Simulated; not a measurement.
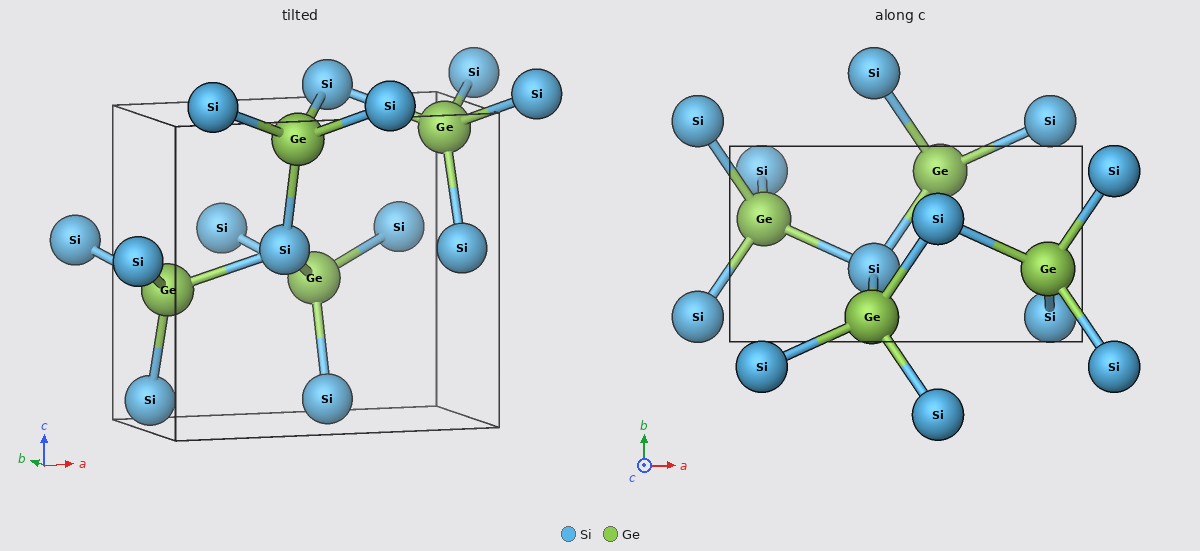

The figure gives a ball-and-stick picture of the atoms, viewed slightly off an axis and along the c axis. Thin lines show the conventional unit cell, with boundary atoms drawn in all their periodic places. A few atoms beyond the faces are included. Cell: a = 6.82 Å, b = 3.79 Å, c = 6.29 Å, α = 90.00°, β = 90.00°, γ = 90.00°.

Starting structure: a structure type filled with these elements by a generator (whether the compound takes this form wasn't checked). Earlier steps of the study may have refined or changed the cell and positions. It went into a calculation with the program.

Describe the crystal.

Formula: SiGe. Its lattice is primitive orthorhombic, its space group Pna2_1 (No. 33). Content of the cell: 4 Si, 4 Ge (Z = 4). The Si atoms are each bonded to four Ge at about 2.4 to 2.5 Å. The coordination shell of Ge holds four Si at about 2.4 to 2.5 Å. The bonds build a three-dimensional framework.

Calculation details: DFT PBE, scalar-relativistic, plane waves, PAW; 420 eV cutoff, a 6×10×6 mesh of k-points, Gaussian smearing of 0.1 eV, no spin polarisation.

What does the calculation say: metal or gapped?

No gap: in this calculation bands cross the Fermi level.

Give the Bader charge of each element.

Si +0.17 e; Ge -0.17 e.

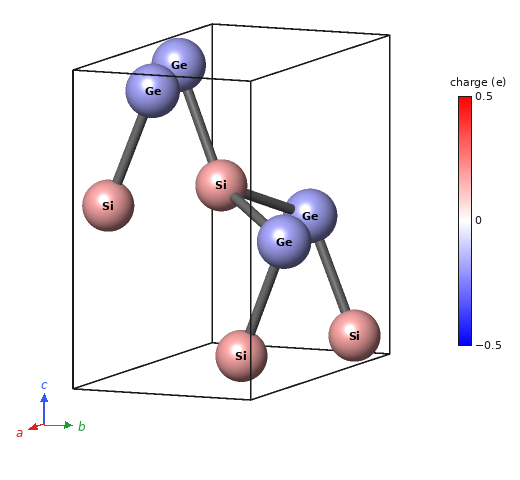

The atoms coloured by those charges. The run's cell of 8 atoms is drawn.

Is the structure in equilibrium?

Yes. All forces vanish to within 0.01 eV/Å. The pressure is 0.0 GPa, close to zero.

Timing: the PBE single point behind this (8 atoms in its input) took 6.4 min of wall time on one thread of Arm Neoverse V2, with a peak memory of 1.2 GiB. Command: `dft run input.yaml --threads 1 --pin off --max-ram 2560MiB --backend cpu --events-out ev --progress --plain --runs-dir out`. The host was shared with other jobs. The program was a development build.
